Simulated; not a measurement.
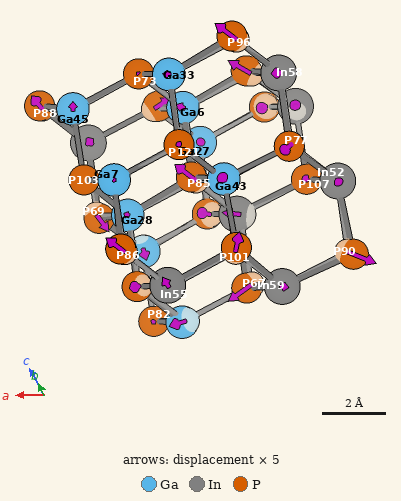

A relaxation of solid Ga48In16P64 (a generated structure, set up in P1). The starting structure is drawn faded, the final one solid; purple arrows show the displacements, 5 times their true length.

A ball-and-stick model of the atoms within 5.8 Å of the atom that moves most (axes of the cell of the calculation (origin shifted)), seen from a free direction.

The calculation used DFT, PBEsol, PAW, plane waves. Settings: plane-wave cutoff 420 eV; k-point mesh 1 × 1 × 1; mesh shifted by (0.5, 0.5, 0.5); no spin polarisation; cell relaxed at fixed shape; force threshold 0.03 eV/Å; at most 80 steps.

> Which element moves most?

Phosphorus: up to 0.21 Å, against 0.15 Å for gallium.

> What happened in the run?

The largest move is that of a P atom, 0.21 Å along [1 1 1]. By element the largest moves are P 0.21 Å, Ga 0.15 Å, In 0.13 Å. The cell doesn't change. Among the contacts that change: In–P 2.354 → 2.509 Å, In–P 2.391 → 2.525 Å, In–P 2.364 → 2.496 Å, In–P 2.388 → 2.507 Å. Among the angles between lasting bonds that change: P–Ga–P 110.3° → 104.1°, Ga–P–In 109.8° → 103.9°, P–Ga–P 108.2° → 112.8°. The space group stays P1 (No. 1). The energy falls by 46.0 meV per atom in 4 geometry steps. The largest force component goes from 2.3 to 0.028 eV/Å. The pressure goes from 0.98 to 0.00 GPa. The run took 7.9 s on 1 × NVIDIA GB200 with 8 threads of Arm Neoverse-V2, peak memory 2.6 GiB.
